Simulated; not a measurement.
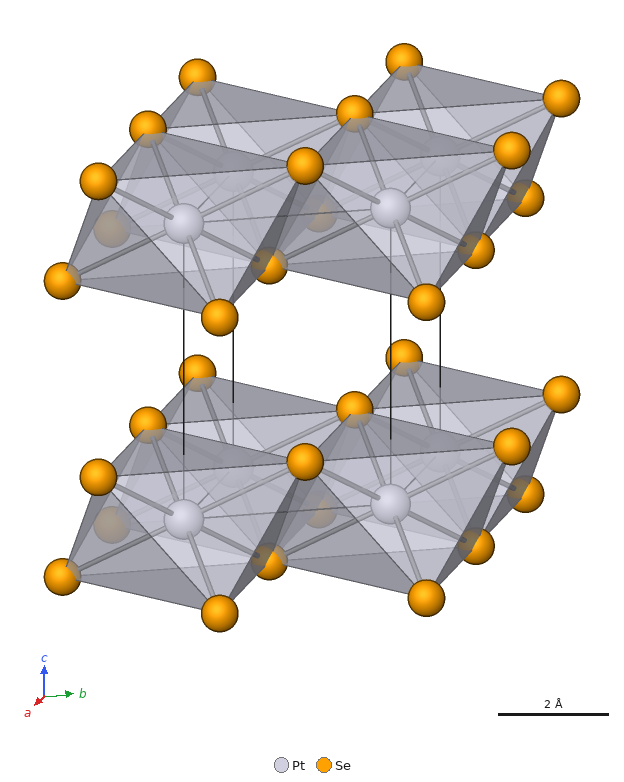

Fig. 1: The structure (polyhedral view of the cell of the calculation, seen slightly off an axis; polyhedra are completed across the faces of the cell).

Band-structure calculation of PtSe2 (part 1 of 2)

System: PtSe2 (3 atoms in the cell).
Method: DFT, HSE06, plane waves, PAW, no spin polarisation (unnamed code).

The structure was built on a prototype by a generator. The geometry comes from this level: r2scan-rvv10 (a point of a series of strains). It belongs to a series of runs on one base structure; here: hydrostatic strain +5.2%. Figures and captions count atoms from 1; the log counts them from 0 in places.

**Output**
```
Warning: output.stress: scf.convergence.dr2_threshold = 1e-7 eV (the SCF's general default) is looser than the 3e-10 eV advised for a printed stress (1e-10 eV for each atom of the cell: 3). What an SCF threshold leaves in a stress goes as its square root, and in the free energy as the threshold itself, and one threshold admits the most on a small cell: of the crystals measured, under no hybrid functional and no lock of the moments, on runs that ended without the residual-converged pass, on stresses that held no estimate of that error, the worst erred by over 100 MPa in a component at 1e-7 eV an atom and by under 5 at 1e-10. Set scf.convergence.dr2_threshold to 3e-10 eV or tighter. The threshold is an SCF's pass mark: one that does not reach it within its budget of iterations ends unconverged, or closes short of it on a stop that the run arms, and scf.convergence.dr2_threshold's page says what that costs each kind of run
Warning: output.stress: scf.exx.energy_threshold = 1e-6 eV is looser than the 3e-8 eV advised for a stress under a hybrid functional (1e-8 eV for each atom of the cell: 3). Every SCF of the exchange loop can meet its threshold on dr2 while the loop round them stops early: no threshold on dr2 bounds what that leaves in the stress. Set scf.exx.energy_threshold to 3e-8 eV or tighter. The threshold is the loop's pass mark: a loop that does not reach it within its budget of cycles ends unconverged, and scf.exx.energy_threshold's page has the law
scf.n_extra_bands = 4 over 25 filled bands (N_el = 50.0): the run solves 29 bands
Engine: dft, aarch64-unknown-linux-gnu
Pseudopotentials: kind: paw
Pseudopotential: Pt, paw, valence charge 18, recommended cutoff 420 eV (normal), Pt.paw
Pseudopotential: Se, paw, valence charge 16, recommended cutoff 420 eV (normal), Se.paw
Functional definition: HSE06
  parameter a = 0.25
  parameter omega = 0.11/bohr
  exchange = pbe_x - a*pbe_x_sr(omega) + a*exact_x_sr(omega)
  correlation = pbe_c
davidson cushion auto → on  (no smearing: the cushion is to keep the highest requested band from converging to the state above it; pin scf.eigensolver.cushion to override)
Crystal: 3 atoms, lattice volume = 74.080 Å³
Basis set: ecut = 420 eV, 1459 PW (Γ), exchange–correlation on 54×54×80 points (8 copies of the dense FFT grid, shifted against one another)
Bands: 29, of which v1, the nominal top of the filled ones, is band 25 counted from 1 (24 counted from 0)
Symmetry: 12 space group operations
Space group: P-3m1 (ITA 164), of the structure as read, at distance tolerance 4.2e-5 Å
k-points: 24 of 144
Non-local potential: Pt, projectors of the file, l = 0: 3, l = 1: 2, l = 2: 2, l = 3: 1
Non-local potential: Se, projectors of the file, l = 0: 2, l = 1: 2, l = 2: 3, l = 3: 1
PAW form: soft (Blöchl's): semilocal exchange-correlation on the pseudo side does not see the compensation charge
PAW frozen core: Pt, regenerated for the run's functional, and the local potential with it (the file was generated under x = pbe(κ = 0.804, μ = 0.2195149727645171), c = pbe(β = 0.06672455060314922))
PAW frozen core: Se, regenerated for the run's functional, and the local potential with it (the file was generated under x = pbe(κ = 0.804, μ = 0.2195149727645171), c = pbe(β = 0.06672455060314922))
PAW one-centre angular grid: Pt, 590 points (default); XC on 64 Gauss nodes
PAW one-centre angular grid: Se, 590 points (default); XC on 64 Gauss nodes
Initial density: superposition of atomic densities (neutral atoms: chi_scale 0, normalization atom), corrected by the library's trained network
Initial wavefunctions: pseudopotential atomic-orbital guess
Functional: x = pbe(κ = 0.804, μ = 0.2195149727645171), c = pbe(β = 0.06672455060314922), warm-up for x = pbe(κ = 0.804, μ = 0.2195149727645171) + 0.25 (exact − pbe) at short range (hse, ω = 0.20786987370883472 Å⁻¹), c = pbe(β = 0.06672455060314922); HSE06 as pw.x's `hse` composes it (authors' and Libxc's form: `xc: wpbeh`)
SCF iter   1: F=—  HF=-23462.251143 eV  |F-HF|=—  |Δ(HF+E_count)|=         —  Δρ=5.05e-3  dr2=2.06e-2  ethr=1.77e-3  ⟨swp⟩=6.9  Hψ=2824  notcnv=0
preconditioner: auto → none  [insulator: Δε(μ)=0.387 eV  Ē_g=8.605 eV  n_scr=22 (ndim 8)  ℏωp=20.2 eV  f_vac=0.147]
SCF iter   2: F=—  HF=-23462.253956 eV  |F-HF|=—  |Δ(HF+E_count)|=   2.81e-3  Δρ=4.98e-3  dr2=3.65e-2  ethr=4.11e-5  ⟨swp⟩=3.5  Hψ=1929  notcnv=0  defer=1
SCF iter   3: F=—  HF=-23462.248136 eV  |F-HF|=—  |Δ(HF+E_count)|=   5.82e-3  Δρ=1.43e-3  dr2=2.11e-3  ethr=4.11e-5  ⟨swp⟩=3.0  Hψ=1780  notcnv=0
iter 4 solved again at ethr=1.25e-7 eV; its pass at ethr=4.21e-6 eV (dr2=6.26e-5 eV) is discarded
SCF iter   4: F=—  HF=-23462.247967 eV  |F-HF|=—  |Δ(HF+E_count)|=   1.69e-4  Δρ=4.33e-4  dr2=6.14e-5  ethr=1.25e-7  ⟨swp⟩=3.2  Hψ=3281  notcnv=0
SCF iter   5: F=-23462.248071 eV  HF=-23462.248064 eV  |F-HF|=7.42e-6  |Δ(HF+E_count)|=   9.64e-5  Δρ=7.67e-5  dr2=1.44e-6  ethr=1.23e-7  ⟨swp⟩=3.8  Hψ=1894  notcnv=0
SCF 1 stopped early in 5 iterations: F = -23462.248071 eV  dr2 = 1.44e-6
  greatest PAW one-centre occupation: 1.000 electrons in one spin orbital (limit 2), on the Pt atom at site 0 (counted from 0), in its partial waves of l = 0
Initial density: handed on by an earlier stage of this run
Initial wavefunctions: those handed on with the density
Functional: x = pbe(κ = 0.804, μ = 0.2195149727645171) + 0.25 (exact − pbe) at short range (hse, ω = 0.20786987370883472 Å⁻¹), c = pbe(β = 0.06672455060314922); HSE06 as pw.x's `hse` composes it (authors' and Libxc's form: `xc: wpbeh`)
Exchange kernel: α = 0.2500, screened, ω = 0.2079 Å⁻¹, Wigner–Seitz truncation, v(0) = 1046.5787 eV·Å³, q-mesh 6×6×4, nearest image of the exchange supercell L = 22.22 Å, pair-density grid 20×20×25, without the augmentation charges, whose exchange is taken in its separable form by FFT convolution over the k-point mesh (sized by the pseudopotential files, 24×24×40 at the most), smooth part of the exact exchange by density-matrix convolution
Frozen-core exchange: fock
SCF iter   1: F=—  HF=-23467.332976 eV  |F-HF|=—  |Δ(HF+E_count)|=         —  Δρ=6.57e-3  dr2=1.45e-2  ethr=2.89e-8  ⟨swp⟩=8.1  Hψ=3910  notcnv=0
preconditioner: auto → none  [insulator: Δε(μ)=0.594 eV  Ē_g=9.978 eV  n_scr=22 (ndim 8)  ℏωp=20.2 eV  f_vac=0.150]
SCF iter   2: F=—  HF=-23467.322397 eV  |F-HF|=—  |Δ(HF+E_count)|=   1.06e-2  Δρ=2.99e-3  dr2=2.99e-3  ethr=2.89e-8  ⟨swp⟩=5.0  Hψ=3045  notcnv=0
SCF iter   3: F=—  HF=-23467.321867 eV  |F-HF|=—  |Δ(HF+E_count)|=   5.30e-4  Δρ=8.32e-4  dr2=1.92e-3  ethr=2.89e-8  ⟨swp⟩=4.0  Hψ=2581  notcnv=0
SCF iter   4: F=—  HF=-23467.337639 eV  |F-HF|=—  |Δ(HF+E_count)|=   1.58e-2  Δρ=1.36e-3  dr2=6.05e-4  ethr=2.89e-8  ⟨swp⟩=5.0  Hψ=2921  notcnv=0
SCF iter   5: F=—  HF=-23467.337474 eV  |F-HF|=—  |Δ(HF+E_count)|=   1.65e-4  Δρ=1.92e-4  dr2=8.88e-5  ethr=2.89e-8  ⟨swp⟩=4.0  Hψ=2400  notcnv=0
SCF iter   6: F=—  HF=-23467.337958 eV  |F-HF|=—  |Δ(HF+E_count)|=   4.84e-4  Δρ=2.98e-4  dr2=3.84e-5  ethr=2.08e-8  ⟨swp⟩=4.2  Hψ=2492  notcnv=0
SCF iter   7: F=-23467.337948 eV  HF=-23467.337949 eV  |F-HF|=2.03e-7  |Δ(HF+E_count)|=   9.06e-6  Δρ=1.62e-5  dr2=3.67e-6  ethr=2.08e-8  ⟨swp⟩=3.0  Hψ=1876  notcnv=0
SCF 2 stopped early in 7 iterations: F = -23467.337948 eV  dr2 = 3.67e-6
  Residual-converged pass: ⟨swp⟩=3.9  Hψ=2080  notcnv=0  max |occ|·‖R‖ = 6.6e-6 eV (tolerance 6.7e-6 eV)  dr2=3.67e-6  dr2_onsite=3.66e-8  max |Δocc| = 0.0e0
hybrid outer 1: dexx = +1.934e-2 eV, tail = 1.93e-4 eV
Exchange kernel: α = 0.2500, screened, ω = 0.2079 Å⁻¹, Wigner–Seitz truncation, v(0) = 1046.5787 eV·Å³, q-mesh 6×6×4, nearest image of the exchange supercell L = 22.22 Å, pair-density grid 20×20×25, without the augmentation charges, whose exchange is taken in its separable form by FFT convolution over the k-point mesh (sized by the pseudopotential files, 24×24×40 at the most), smooth part of the exact exchange by density-matrix convolution
Frozen-core exchange: fock
SCF iter   1: F=—  HF=-23467.338536 eV  |F-HF|=—  |Δ(HF+E_count)|=         —  Δρ=1.23e-4  dr2=3.61e-6  ethr=1.93e-6  ⟨swp⟩=2.8  Hψ=1557  notcnv=0
preconditioner: auto → none  [insulator: Δε(μ)=0.659 eV  Ē_g=10.001 eV  n_scr=22 (ndim 8)  ℏωp=20.2 eV  f_vac=0.154]
SCF iter   2: F=—  HF=-23467.338541 eV  |F-HF|=—  |Δ(HF+E_count)|=   5.39e-6  Δρ=5.14e-5  dr2=1.33e-6  ethr=6.05e-9  ⟨swp⟩=4.0  Hψ=2612  notcnv=0
SCF iter   3: F=—  HF=-23467.338541 eV  |F-HF|=—  |Δ(HF+E_count)|=   2.66e-7  Δρ=1.51e-5  dr2=6.68e-8  ethr=2.14e-9  ⟨swp⟩=2.9  Hψ=1584  notcnv=0
SCF iter   4: F=—  HF=-23467.338541 eV  |F-HF|=—  |Δ(HF+E_count)|=   2.56e-7  Δρ=4.25e-6  dr2=1.70e-8  ethr=9.31e-11  ⟨swp⟩=4.1  Hψ=2198  notcnv=0  defer=2
SCF iter   5: F=—  HF=-23467.338541 eV  |F-HF|=—  |Δ(HF+E_count)|=   6.12e-9  Δρ=1.20e-6  dr2=3.50e-9  ethr=3.25e-11  ⟨swp⟩=3.0  Hψ=1997  notcnv=0
SCF iter   6: F=-23467.338541 eV  HF=-23467.338541 eV  |F-HF|=4.37e-11  |Δ(HF+E_count)|=  6.40e-10  Δρ=2.56e-7  dr2=6.13e-10  ethr=5.54e-12  ⟨swp⟩=3.0  Hψ=1682  notcnv=0
SCF 3 converged in 6 iterations: F = -23467.338541 eV  dr2 = 6.13e-10
  Residual-converged pass: ⟨swp⟩=3.0  Hψ=1803  notcnv=0  max |occ|·‖R‖ = 5.4e-7 eV (tolerance 5.4e-7 eV)  dr2=6.11e-10  dr2_onsite=4.42e-12  max |Δocc| = 0.0e0
hybrid outer 2: dexx = +4.447e-6 eV, tail = 1.08e-7 eV, Δε = 3.27e-3 eV (about 1.27e-4 eV left of the loop's levels), ΔF = 6.06e-3 eV/Å (tail 1.55e-3)
Exchange kernel: α = 0.2500, screened, ω = 0.2079 Å⁻¹, Wigner–Seitz truncation, v(0) = 1046.5787 eV·Å³, q-mesh 6×6×4, nearest image of the exchange supercell L = 22.22 Å, pair-density grid 20×20×25, without the augmentation charges, whose exchange is taken in its separable form by FFT convolution over the k-point mesh (sized by the pseudopotential files, 24×24×40 at the most), smooth part of the exact exchange by density-matrix convolution
Frozen-core exchange: fock
SCF iter   1: F=—  HF=-23467.338542 eV  |F-HF|=—  |Δ(HF+E_count)|=         —  Δρ=4.75e-6  dr2=3.84e-9  ethr=1.08e-9  ⟨swp⟩=3.4  Hψ=1664  notcnv=0
SCF iter   2: F=-23467.338542 eV  HF=-23467.338542 eV  |F-HF|=8.73e-11  |Δ(HF+E_count)|=  2.33e-10  Δρ=9.47e-7  dr2=5.10e-10  ethr=6.70e-12  ⟨swp⟩=4.0  Hψ=2292  notcnv=0
SCF 4 converged in 2 iterations: F = -23467.338542 eV  dr2 = 5.10e-10
  Residual-converged pass: ⟨swp⟩=2.2  Hψ=1383  notcnv=0  max |occ|·‖R‖ = 8.7e-7 eV (tolerance 9.4e-7 eV)  dr2=5.10e-10  dr2_onsite=7.59e-11  max |Δocc| = 0.0e0
```

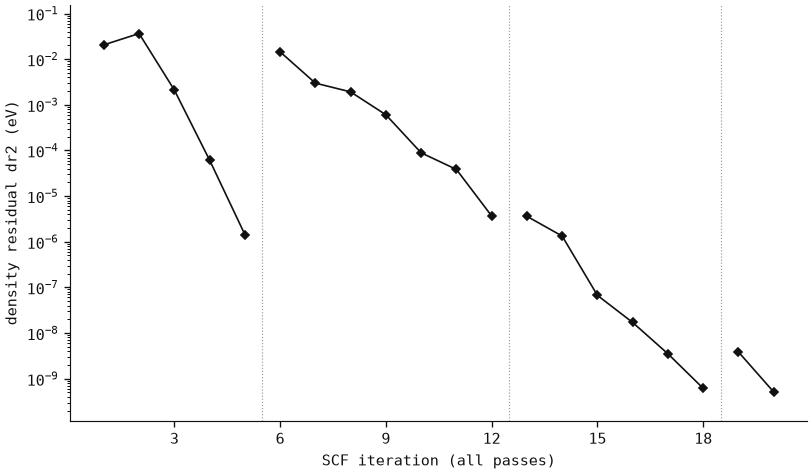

Fig. 2: Convergence of the self-consistent field: density residual dr2 against the SCF iteration. The run starts with a semilocal functional; after that each stretch between dotted lines is one SCF of the hybrid functional between two exact rebuilds of the exchange operator by the outer loop. Early passes are stopped at a loose threshold. The passes take 5, 7, 6 and 2 iterations.

```
hybrid outer 3: dexx = +2.934e-9 eV, tail = 1.23e-9 eV, Δε = 1.33e-4 eV (about 2.08e-5 eV left of the loop's levels), ΔF = 4.85e-4 eV/Å (tail 3.41e-4)
NSCF: frozen V_eff on 8 k-points
hybrid SCF converged: 3 outer / 15 inner (+5 warm-up), last move |dexx| = 2.93e-9 eV, tail = 1.23e-9 eV
Stability not checked: this state was not tested for a lower state beside it, because the functional holds exact exchange (a hybrid, or Hartree-Fock), whose exchange loop this test does not read (fock_operator; see scf.lower_state_search)
Free energy (F): -23467.338542 eV
Frozen-core exchange: fock
Harris-Foulkes:  -23467.338542 eV  (|F-HF|=8.73e-11)
Internal energy: -23467.338542 eV  (E = F + TS)
E sigma→0 (E₀):  -23467.338542 eV
Fermi energy:    9.346838 eV
```

Time and hardware: the HSE06 single point behind this (3 atoms in its input) took 74 s (wall time) on 4 threads (processor not recorded). The unnamed code was a development build.
